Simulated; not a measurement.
Ba₈Zr₈LiO₂₄: single-point calculation (part 2 of 2)

Ba₈Zr₈LiO₂₄ (defect cell, 41 atoms in the cell); DFT, r2SCAN, PAW, plane waves; cutoff 500 eV, 1×1×1 k-mesh, Fermi–Dirac smearing of 0.01 eV.

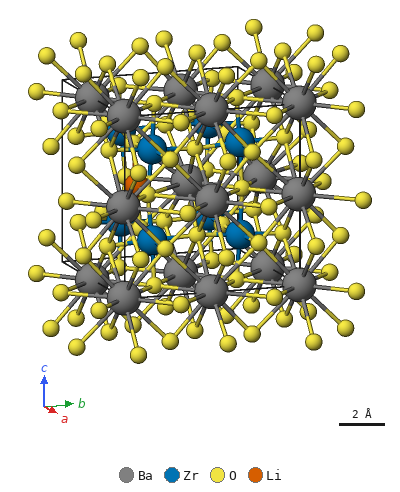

*The structure as given in the input (ball-and-stick view of the cell of the calculation, seen slightly off an axis; bonded neighbours outside the cell are drawn too).*

**Output, continued**
```
--- Per-component energies (eV) ---
  E_band       = -950.094498
  E_kinetic    = 8334.829196
  E_local      = -15433.804033  (includes V_loc(G=0)·N_el)
  E_nonlocal   = 2150.691781
  E_hartree    = 5489.289635
  E_xc         = -4324.133829
  E_vxc        = -5488.543016  (∫ρ·V_xc dr)
  E_paw        = -69630.495144  (= ΣΔE_a)
  E_vpaw       = -1814.955000  (= ΣTr[D̂ρ^β])
  E_aug_tail   = 0.024836  (compensation charges beyond the density's cutoff)
  E_vtau       = 323.082343  (kinetic-family band-sum trace: ∫τ·v_τ [+ j·A + Jᵃ·Aᵃ] dr)
  E_ewald      = -21791.010331
  E_core_change = -1.521188  (= ΣΔE_core)
  E_smearing   = -0.000015  (= −TS)
  E_closure    = -0.000000  (closes the sum)
  Σ components = -95206.129093   (vs F -95206.129093, Δ=0.00e0)
--- Forces (eV/Å), atoms counted from 1 ---
  atom   1  Ba    -0.00767118    -0.00872168    -0.00737891
  atom   2  Ba     0.00268181    -0.01873507     0.00443238
  atom   3  Ba     0.00247188     0.01382244     0.00660775
  atom   4  Ba    -0.00518776     0.02011110    -0.01025791
  atom   5  Ba     0.00567257    -0.01962191     0.00514366
  atom   6  Ba     0.00846953     0.18799217     0.00636441
  atom   7  Ba    -0.00850695     0.02089336    -0.00731493
  atom   8  Ba    -0.01200063    -0.18943401    -0.01165213
  atom   9  Zr    -0.02340181     0.01145215    -0.02345547
  atom  10  Zr    -0.02696944    -0.00041221     0.01996961
  atom  11  Zr    -0.02425662    -0.00484704    -0.01656204
  atom  12  Zr    -0.02213363    -0.00271125     0.01444668
  atom  13  Zr     0.02302643     0.00381194    -0.02429993
  atom  14  Zr     0.01137497    -0.01318900     0.01316532
  atom  15  Zr     0.01399416    -0.00356051    -0.02108387
  atom  16  Zr     0.01384048     0.00847461     0.01155208
  atom  17  O      0.00045192     0.02366595     0.00191801
  atom  18  O     -0.00164510    -0.03020730     0.00291719
  atom  19  O     -0.04160868     0.01438205    -0.00619803
  atom  20  O      0.00341839    -0.02139134     0.00100421
  atom  21  O     -0.04761999     0.03441325     0.00446640
  atom  22  O      0.00597095     0.02750972     0.00041950
  atom  23  O      0.04783413    -0.01555728     0.01341845
  atom  24  O      0.00443727     0.01874153     0.00133621
  atom  25  O      0.00525859    -0.01801517     0.00391735
  atom  26  O      0.00613025    -0.02626629    -0.00235090
  atom  27  O      0.00238808     0.02543555     0.00631715
  atom  28  O     -0.00576248    -0.03380041     0.05576229
  atom  29  O      0.00472274     0.03475169    -0.04877452
  atom  30  O     -0.00256693     0.01311099    -0.04259611
  atom  31  O      0.01217657    -0.01493437     0.04737325
  atom  32  O     -0.02145015     0.05105820    -0.02295787
  atom  33  O      0.02992506     0.05003146     0.01556763
  atom  34  O      0.02855186    -0.04914833     0.02942153
  atom  35  O     -0.01413979    -0.05303213    -0.03234573
  atom  36  O      0.01414464     0.04959188     0.02918990
  atom  37  O     -0.02606817     0.04948287    -0.02557852
  atom  38  O     -0.03311673    -0.05072137    -0.01328663
  atom  39  O      0.02037393    -0.05459599     0.02314474
  atom  40  O      0.05491882    -0.03407091    -0.00275859
  atom  41  Li     0.00193682     0.00369301     0.00101685
  max |Σ_I F_I| component: 5.48e-4 eV/Å
--- Band table (eV) ---
  k-point 0 ↑: bands = ["-38.7080", "-38.7072", "-38.6994", "-38.6979", "-38.4574", "-38.4568", "-38.4364", "-38.4357", "-35.9437", "-16.4953", "-16.4585", "-16.4404", "-16.4179", "-16.4151", "-16.4018", "-16.3316", "-16.3304", "-16.3122", "-16.2677", "-16.2582", "-16.2534", "-16.2155", "-16.2153", "-16.2119", "-16.2049", "-16.1538", "-16.1092", "-16.0625", "-16.0386", "-16.0314", "-16.0182", "-16.0003", "-15.9841", "-15.9783", "-15.9589", "-15.9099", "-15.9056", "-15.8879", "-15.8795", "-15.8645",
      "-15.8575", "-7.6583", "-7.6048", "-7.6007", "-7.5444", "-7.4735", "-7.4665", "-7.3268", "-7.3032", "-7.2842", "-7.2204", "-7.2112", "-7.2054", "-6.7244", "-6.7062", "-6.6885", "-6.6863", "-6.6717", "-6.6285", "-6.6124", "-6.6095", "-6.5495", "-6.5328", "-6.4974", "-6.4884", "-1.6964", "-1.2086", "-1.1628", "-1.0382", "-1.0197", "-0.9838", "-0.9516", "-0.9284", "-0.8849", "-0.8722", "-0.8608", "-0.8551", "-0.8383", "-0.8115", "-0.8105",
      "-0.7863", "-0.7567", "-0.7122", "-0.7034", "-0.7020", "-0.6752", "-0.6516", "-0.6354", "-0.6229", "6.1165", "6.1642", "6.2540", "6.2821", "6.3088", "6.3205", "6.3221", "6.3526", "6.3688", "6.4024", "6.4072", "6.4659", "6.4879", "6.5209", "6.5419", "6.9244", "6.9761", "7.0770", "7.1522", "7.1682", "7.2151", "7.2919", "7.2988", "7.4069", "7.4288", "7.5151", "7.5184", "7.5832", "7.5892", "7.6130", "7.6557",
      "7.6688", "7.7507", "7.7756", "7.8392", "7.8680", "7.8939", "8.0262", "8.0675", "8.1160", "8.1195", "8.2881", "8.4138", "8.4738", "8.4920", "8.5257", "8.5416", "8.6148", "8.6156", "8.6763", "8.6784", "8.6967", "8.7520", "8.7847", "8.8000", "8.8153", "8.8546", "8.8590", "8.9129", "8.9202", "8.9396", "8.9428", "8.9605", "9.0044", "9.1260", "9.1338", "9.2480", "9.3438", "9.4080", "9.4597", "9.4966",
      "9.5078", "14.0094", "14.2072", "14.2107", "14.2908", "14.4327", "14.4650", "15.1851", "15.4363", "15.4860", "15.4891", "15.5504", "15.5789", "15.6603", "15.7157", "15.7303", "15.7521", "15.7760", "15.7878", "15.8284", "15.9987", "16.0682", "16.2726", "16.2798", "16.3223", "16.3593", "16.4008", "16.5145", "16.8469", "17.0970", "17.1123", "17.2143", "17.2216", "17.2458", "17.2741", "17.2890", "17.4163", "17.5055", "17.5075", "17.5815",
      "17.5993", "17.8249", "17.8866"]
  k-point 0 ↓: bands = ["-38.6707", "-38.6699", "-38.6619", "-38.6605", "-38.3635", "-38.3630", "-38.3353", "-38.3348", "-35.9413", "-16.4400", "-16.4031", "-16.3993", "-16.3735", "-16.3613", "-16.3578", "-16.3143", "-16.3091", "-16.2905", "-16.2073", "-16.1558", "-16.1541", "-16.1524", "-16.1420", "-16.1273", "-16.1139", "-16.0625", "-16.0614", "-16.0135", "-16.0125", "-16.0051", "-15.9644", "-15.9115", "-15.9014", "-15.8943", "-15.8650", "-15.8467", "-15.8437", "-15.8225", "-15.8123", "-15.8054",
      "-15.7750", "-7.6559", "-7.6049", "-7.6009", "-7.5421", "-7.4732", "-7.4662", "-7.3292", "-7.3046", "-7.2878", "-7.2212", "-7.2121", "-7.2062", "-6.7231", "-6.7045", "-6.6870", "-6.6794", "-6.6699", "-6.6232", "-6.6085", "-6.6051", "-6.5501", "-6.5326", "-6.4977", "-6.4895", "-1.6811", "-1.1896", "-1.1541", "-1.0320", "-1.0056", "-0.9722", "-0.9366", "-0.9212", "-0.8786", "-0.8597", "-0.8562", "-0.8432", "-0.8245", "-0.8030", "-0.7980",
      "-0.7806", "-0.7501", "-0.7017", "-0.6931", "-0.6914", "-0.6692", "-0.6380", "-0.6273", "-0.6118", "6.1333", "6.1696", "6.2707", "6.2877", "6.3237", "6.3401", "6.3495", "6.3713", "6.3794", "6.4102", "6.4219", "6.4860", "6.5006", "6.5274", "6.5537", "6.9480", "6.9924", "7.0928", "7.1676", "7.1844", "7.2443", "7.3109", "7.3195", "7.4155", "7.4344", "7.5254", "7.5293", "7.6032", "7.6151", "7.6172", "7.6698",
      "7.6884", "7.7598", "7.7793", "7.8468", "7.8779", "7.8989", "8.0383", "8.0756", "8.1152", "8.1276", "8.2979", "8.4204", "8.4751", "8.4980", "8.5305", "8.5480", "8.6180", "8.6185", "8.6798", "8.6834", "8.6958", "8.7499", "8.7880", "8.7978", "8.8180", "8.8532", "8.8629", "8.9158", "8.9239", "8.9396", "8.9450", "8.9588", "9.0006", "9.1279", "9.1296", "9.2454", "9.3406", "9.4061", "9.4549", "9.4934",
      "9.5048", "14.2417", "14.2632", "14.2812", "14.4813", "14.5187", "14.5320", "15.2845", "15.5596", "15.5661", "15.5957", "15.6323", "15.6733", "15.7384", "15.7825", "15.8207", "15.8338", "15.8551", "15.8593", "15.9862", "16.0183", "16.2071", "16.3245", "16.3646", "16.3965", "16.4014", "16.4883", "16.6208", "16.8848", "17.1063", "17.1373", "17.2412", "17.2449", "17.2682", "17.3007", "17.3552", "17.4750", "17.5401", "17.5752", "17.6341",
      "17.6503", "17.8413", "17.9078"]
--- Löwdin populations: 41 sites ---
  site symbol       q [e]    m [muB]
     0     Ba      8.1847     0.0005
     1     Ba      8.1865     0.0005
     2     Ba      8.1847     0.0005
     3     Ba      8.1865     0.0005
     4     Ba      8.1864     0.0005
     5     Ba      8.1314     0.0007
     6     Ba      8.1865     0.0005
     7     Ba      8.1314     0.0007
     8     Zr     10.6953     0.0632
     9     Zr     10.6953     0.0648
    10     Zr     10.7749     0.1629
    11     Zr     10.7816     0.1772
    12     Zr     10.6954     0.0647
    13     Zr     10.6951     0.0629
    14     Zr     10.7815     0.1770
    15     Zr     10.7755     0.1630
    16      O      6.9182    -0.0028
    17      O      6.8966    -0.0043
    18      O      6.9659    -0.0028
    19      O      6.9183    -0.0027
    20      O      6.9310    -0.0009
    21      O      6.8963    -0.0043
    22      O      6.9661    -0.0027
    23      O      6.9178    -0.0028
    24      O      6.9179    -0.0027
    25      O      6.8963    -0.0043
    26      O      6.8961    -0.0043
    27      O      6.9309    -0.0009
    28      O      6.9307    -0.0009
    29      O      6.9655    -0.0028
    30      O      6.9658    -0.0027
    31      O      6.9241    -0.0022
    32      O      6.9234    -0.0025
    33      O      6.9239    -0.0027
    34      O      6.9234    -0.0025
    35      O      6.9232    -0.0025
    36      O      6.9235    -0.0026
    37      O      6.9235    -0.0025
    38      O      6.9242    -0.0022
    39      O      6.9312    -0.0009
    40     Li      2.3400     0.0020
  spilling = 0.009764 (of n_electrons = 323.000000)
```

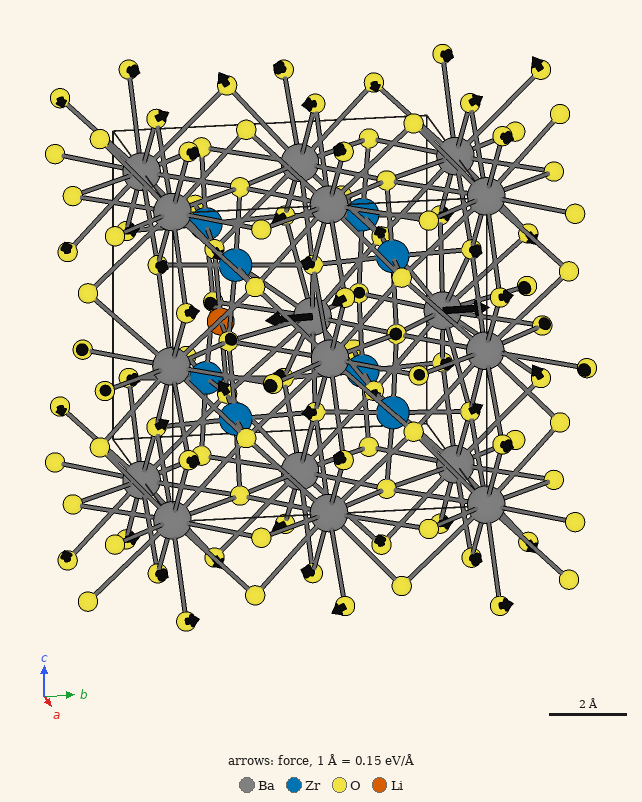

*Forces on the atoms as black arrows (ball-and-stick view of the cell of the calculation, seen slightly off an axis; bonded neighbours outside the cell are drawn too); the smallest are left out.*

The largest act on Ba6, Ba8 (0.19 eV/Å); O28, O34, O35, O40 (0.07 eV/Å); O21, O29, O32, O33, O36, O37 and 2 more (0.06 eV/Å). Atoms are counted from 1 in the order of the input and aren't labelled in the picture. 

A run of the r2SCAN single point behind this (41 atoms in its input) needed 32 s on 8 threads of Intel Xeon Platinum 8488C. Launch command: `dft run in.yaml --threads 8 --pin off --max-ram 13300MiB --runs-dir r --events-out ev --progress --plain`. The host was shared, so the time is rough. The program was a development build.
